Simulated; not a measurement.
## LuBi₂BrO₄: a failed or faulty run and its cure

System: LuBi₂BrO₄ (8 atoms in the cell).
Method of run A: DFT, PBE, plane waves, PAW, no spin polarisation.

The structure is a generated one, with these elements put on the sites of a known structure type; it need not be a known phase. Some settings of this run were made unusual or wrong on purpose. Text and figures count atoms from 1; the logs count them from 0 in places.

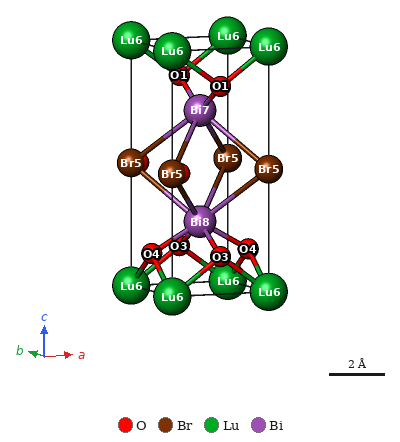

Fig. 1: The structure (ball-and-stick view of the cell of the calculation, seen slightly off an axis; atoms are numbered from 1 in the order of the input).

Input file, run A:
```yaml
crystal:
  lattice:
    - [3.876468, 0.0, 0.0]
    - [0.0, 3.876468, 0.0]
    - [0.0, 0.0, 9.126486]
  atoms:
    - { symbol: O, position: [0.5, 0.0, 0.847] }
    - { symbol: O, position: [0.07739004, 0.0, 0.5] }
    - { symbol: O, position: [0.5, 0.0, 0.153] }
    - { symbol: O, position: [0.0, 0.5, 0.153] }
    - { symbol: Br, position: [0.0, 0.0, 0.5] }
    - { symbol: Lu, position: [0.0, 0.0, 0.0] }
    - { symbol: Bi, position: [0.5, 0.5, 0.7265] }
    - { symbol: Bi, position: [0.5, 0.5, 0.2735] }
  symmetry: { tolerance: 0.0003 }
kpoints:
  mp_grid: { grid: [5, 5, 2], shift: [0, 0, 0] }
magnetization:
  spin_polarized: false
scf:
  occupations: { method: fermi_dirac }
  max_iter: 80
hamiltonian:
  pseudopotentials: { kind: paw }
  xc: pbe
basis:
  ecutwfc: 420
output:
  forces: true
  stress: true
  eigenvalues: true
```

Launched with:
```bash
dft run input.yaml --threads 1 --pin off --max-ram 2560MiB --backend cpu --events-out ev --progress --plain --runs-dir out
```

Hardware: 1 thread of Arm Neoverse V2, 112 GiB of memory available, shared host.

Output, shortened to warnings, some set-up lines, iterations and results (run A):
```
Basis set: ecut = 420 eV, 2711 PW (Γ), exchange–correlation on 54×54×128 points (8 copies of the dense FFT grid, shifted against one another)
Symmetry: 2 space group operations
k-points: 18 of 50 (time reversal used)
Initial density: superposition of atomic densities (neutral atoms: chi_scale 0, normalization atom), corrected by the library's trained network
[...]
SCF iter   1: F=—  HF=-59410.390821 eV  |F-HF|=—  |Δ(HF+E_count)|=         —  Δρ=3.63e0  dr2=6.39e4  ethr=1.77e-3  ⟨swp⟩=93.0  Hψ=55565  notcnv=22  defer=305
SCF iter   2: F=—  HF=-109107.476304 eV  |F-HF|=—  |Δ(HF+E_count)|=    4.97e4  Δρ=4.84e0  dr2=1.03e5  ethr=1.77e-3  ⟨swp⟩=46.0  Hψ=66615  notcnv=454  defer=152
SCF iter   3: F=—  HF=-58857.854539 eV  |F-HF|=—  |Δ(HF+E_count)|=    5.02e4  Δρ=1.81e0  dr2=2.51e4  ethr=1.77e-3  ⟨swp⟩=45.4  Hψ=29794  notcnv=32  defer=155
SCF iter   4: F=—  HF=-46132.160663 eV  |F-HF|=—  |Δ(HF+E_count)|=    1.27e4  Δρ=1.67e0  dr2=8.86e3  ethr=1.77e-3  ⟨swp⟩=36.9  Hψ=34352  notcnv=0  defer=127
SCF iter   5: F=—  HF=-45245.137155 eV  |F-HF|=—  |Δ(HF+E_count)|=    8.87e2  Δρ=8.63e-1  dr2=5.19e3  ethr=1.77e-3  ⟨swp⟩=28.5  Hψ=18194  notcnv=0  defer=126
[... 16 lines ...]
SCF iter  22: F=—  HF=-43417.234714 eV  |F-HF|=—  |Δ(HF+E_count)|=   2.58e-5  Δρ=8.88e-5  dr2=1.18e-5  ethr=7.75e-8  ⟨swp⟩=2.9  Hψ=1866  notcnv=0  defer=4
SCF iter  23: F=—  HF=-43417.234715 eV  |F-HF|=—  |Δ(HF+E_count)|=   2.15e-7  Δρ=3.16e-5  dr2=1.35e-6  ethr=1.37e-8  ⟨swp⟩=2.9  Hψ=1709  notcnv=0  defer=4
SCF iter  24: F=—  HF=-43417.234714 eV  |F-HF|=—  |Δ(HF+E_count)|=   3.58e-8  Δρ=9.22e-6  dr2=1.02e-7  ethr=1.57e-9  ⟨swp⟩=2.7  Hψ=1808  notcnv=0  defer=3
SCF iter  25: F=-43417.234715 eV  HF=-43417.234715 eV  |F-HF|=2.44e-9  |Δ(HF+E_count)|=   1.69e-8  Δρ=2.35e-6  dr2=5.97e-9  ethr=1.16e-10  ⟨swp⟩=18.3  Hψ=7969  notcnv=0
SCF 1 converged in 25 iterations: F = -43417.234715 eV  dr2 = 5.97e-9
SCF converged after 25 iterations
Free energy (F): -43417.234715 eV
Harris-Foulkes:  -43417.234715 eV  (|F-HF|=2.44e-9)
Internal energy: -43417.178098 eV  (E = F + TS)
E sigma→0 (E₀):  -43417.206406 eV
Entropy (-TS):   -0.056616 eV (-7.077 meV/atom)
Fermi energy:    12.278342 eV
--- Per-component energies (eV) ---
  E_band       = -327.759141
  E_kinetic    = 1918.132920
  E_local      = -13775.344929  (includes V_loc(G=0)·N_el)
  E_nonlocal   = 2142.300212
  E_hartree    = 5411.670302
  E_xc         = -1086.024678
  E_vxc        = -1020.092175  (∫ρ·V_xc dr)
  E_paw        = -31625.166612  (= ΣΔE_a)
  E_vpaw       = -416.110039  (= ΣTr[D̂ρ^β])
  E_aug_tail   = 0.013977  (compensation charges beyond the density's cutoff)
  E_ewald      = -6402.759289
  E_smearing   = -0.056616  (= −TS)
  E_closure    = -0.000000  (closes the sum)
  Σ components = -43417.234715   (vs F -43417.234715, Δ=0.00e0)
--- Forces (eV/Å), atoms counted from 1 ---
  atom   1  O     -0.40183499     0.00000000     1.95029825
  atom   2  O   6321.52169397     0.00000000     0.84649839
  atom   3  O     -0.13430888     0.00000000    -1.49363060
  atom   4  O     -0.34551572     0.00000000    -2.62585755
  atom   5  Br -6322.47340208     0.00000000    -0.22047809
  atom   6  Lu    -0.08545675     0.00000000     1.52137295
  atom   7  Bi     1.09695213     0.00000000    -1.28846644
  atom   8  Bi     0.82186251     0.00000000     1.31006022
  max |Σ_I F_I| component: 2.03e-4 eV/Å
--- Stress (GPa, compression-positive) ---
     2210.463717       0.000000       0.565718
        0.000000       7.649457       0.000000
        0.565741       0.000000       2.332564
  P = ⅓ Tr σ = 740.1486 GPa (7401.486 kbar)
```

### Diagnose this run and give a change of the input that cures it.

A setting was made wrong on purpose: atoms that overlap (`crystal.atoms[1].position`). Two atoms sit almost on top of each other. The program still converged; that alone doesn't make its numbers results for the intended system.

A run of the same system that converges differs from this input as follows (lines with − go, lines with + come):
```diff
-    - { symbol: O, position: [0.07739004, 0.0, 0.5] }
+    - { symbol: O, position: [0.0, 0.5, 0.847] }
-  max_iter: 80
```

Output, shortened to warnings, some set-up lines, iterations and results (run B):
```
Basis set: ecut = 420 eV, 2711 PW (Γ), exchange–correlation on 54×54×128 points (8 copies of the dense FFT grid, shifted against one another)
Symmetry: 16 space group operations
k-points: 12 of 50
Initial density: superposition of atomic densities (neutral atoms: chi_scale 0, normalization atom), corrected by the library's trained network
[...]
SCF iter   1: F=—  HF=-44584.026853 eV  |F-HF|=—  |Δ(HF+E_count)|=         —  Δρ=1.24e-3  dr2=1.14e-3  ethr=1.77e-3  ⟨swp⟩=8.6  Hψ=2907  notcnv=0  defer=1
SCF iter   2: F=—  HF=-44584.026846 eV  |F-HF|=—  |Δ(HF+E_count)|=   7.10e-6  Δρ=6.83e-4  dr2=3.44e-4  ethr=1.32e-6  ⟨swp⟩=3.9  Hψ=2005  notcnv=0  defer=2
SCF iter   3: F=—  HF=-44584.027097 eV  |F-HF|=—  |Δ(HF+E_count)|=   2.52e-4  Δρ=3.53e-4  dr2=1.19e-4  ethr=4.00e-7  ⟨swp⟩=2.0  Hψ=1118  notcnv=0
SCF iter   4: F=—  HF=-44584.027200 eV  |F-HF|=—  |Δ(HF+E_count)|=   1.02e-4  Δρ=1.05e-4  dr2=1.54e-5  ethr=1.39e-7  ⟨swp⟩=2.4  Hψ=1169  notcnv=0
SCF iter   5: F=—  HF=-44584.027199 eV  |F-HF|=—  |Δ(HF+E_count)|=   1.34e-6  Δρ=6.22e-5  dr2=4.07e-6  ethr=1.79e-8  ⟨swp⟩=3.0  Hψ=1488  notcnv=0
SCF iter   6: F=—  HF=-44584.027200 eV  |F-HF|=—  |Δ(HF+E_count)|=   1.57e-6  Δρ=3.28e-5  dr2=1.13e-6  ethr=4.73e-9  ⟨swp⟩=2.0  Hψ=1070  notcnv=0
SCF iter   7: F=-44584.027201 eV  HF=-44584.027201 eV  |F-HF|=4.94e-8  |Δ(HF+E_count)|=   9.40e-7  Δρ=5.36e-6  dr2=3.98e-8  ethr=1.16e-10  ⟨swp⟩=8.0  Hψ=4188  notcnv=0
SCF 1 converged in 7 iterations: F = -44584.027201 eV  dr2 = 3.98e-8
SCF converged after 7 iterations
Free energy (F): -44584.027201 eV
Harris-Foulkes:  -44584.027201 eV  (|F-HF|=4.94e-8)
Internal energy: -44584.027014 eV  (E = F + TS)
E sigma→0 (E₀):  -44584.027108 eV
Entropy (-TS):   -0.000187 eV (-0.023 meV/atom)
Fermi energy:    10.353615 eV
--- Per-component energies (eV) ---
  E_band       = -176.956219
  E_kinetic    = 1855.380075
  E_local      = -14709.819492  (includes V_loc(G=0)·N_el)
  E_nonlocal   = 1968.638345
  E_hartree    = 6056.951112
  E_xc         = -1083.091643
  E_vxc        = -1030.287819  (∫ρ·V_xc dr)
  E_paw        = -31580.308076  (= ΣΔE_a)
  E_vpaw       = -374.774336  (= ΣTr[D̂ρ^β])
  E_aug_tail   = 0.008939  (compensation charges beyond the density's cutoff)
  E_ewald      = -7091.786274
  E_smearing   = -0.000187  (= −TS)
  E_closure    = -0.000000  (closes the sum)
  Σ components = -44584.027201   (vs F -44584.027201, Δ=0.00e0)
--- Forces (eV/Å), atoms counted from 1 ---
  atom   1  O     -0.00000000     0.00000000     0.60832905
  atom   2  O     -0.00000000     0.00000000     0.60832905
  atom   3  O     -0.00000000     0.00000000    -0.60832905
  atom   4  O     -0.00000000     0.00000000    -0.60832905
  atom   5  Br    -0.00000000    -0.00000000     0.00000000
  atom   6  Lu     0.00000000     0.00000000     0.00000000
  atom   7  Bi     0.00000000     0.00000000    -0.33531728
  atom   8  Bi     0.00000000     0.00000000     0.33531728
  max |Σ_I F_I| component: 2.22e-16 eV/Å
--- Stress (GPa, compression-positive) ---
        1.684248       0.000000       0.000000
        0.000000       1.684248       0.000000
        0.000000       0.000000       0.770923
  P = ⅓ Tr σ = 1.3798 GPa (13.798 kbar)
```

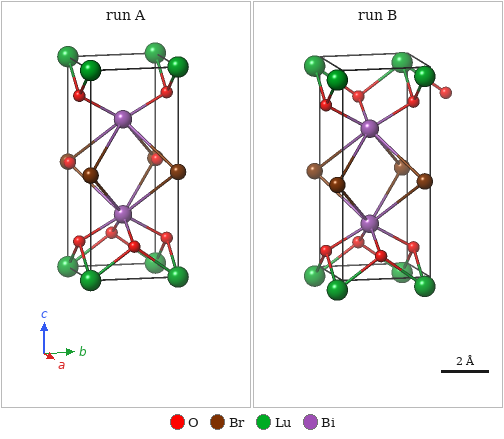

Fig. 2: The two input geometries at one scale (ball-and-stick view of the cell of the calculation, seen slightly off an axis). The largest move is that of an O atom, 3.73 Å. Bi and Lu and Br stay in place. The cell doesn't change. Among the contacts that change: Lu–O 5.995 → 2.389 Å, Br–O 0.300 → 3.713 Å, Lu–O 4.573 → 2.389 Å, Bi–O 3.611 → 2.228 Å.

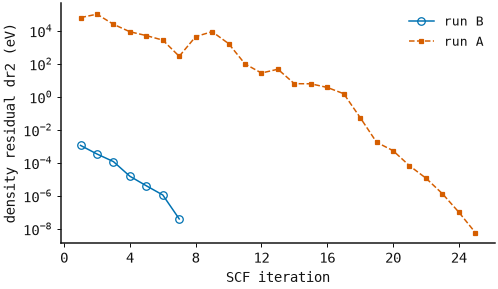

Fig. 3: Convergence of the two runs: density residual dr2 against the SCF iteration. Run B takes 7 iterations in all, and run A takes 25.

The two runs side by side:

| quantity | run A | run B |
| --- | --- | --- |
| outcome | converged | converged |
| free energy per atom (eV) | −5427.1543 | −5573.0034 |
| energy per atom, smearing taken to zero (eV) | −5427.1508 | −5573.0034 |
| pressure (GPa) | 740.15 | 1.38 |
| largest force (eV/Å) | 6322.473 | 0.608 |
| SCF iterations | 25 | 7 |
| irreducible k-points | 18 | 12 |
| plane waves at Γ | 2711 | 2711 |
| wall time (shared host) | 2.8 min | 5.9 s |

With the same functional and potentials, run B lies 145849.1 meV per atom lower. The pressure goes from 740.15 to 1.38 GPa. The largest force goes from 6322.473 to 0.608 eV/Å. The SCF takes 7 iterations against 25. The irreducible k-points go from 18 to 12. On the same kind of shared host run B took about 0.035 times as long.

Notes on run B: Spin–orbit coupling is left out, which matters for Bi.
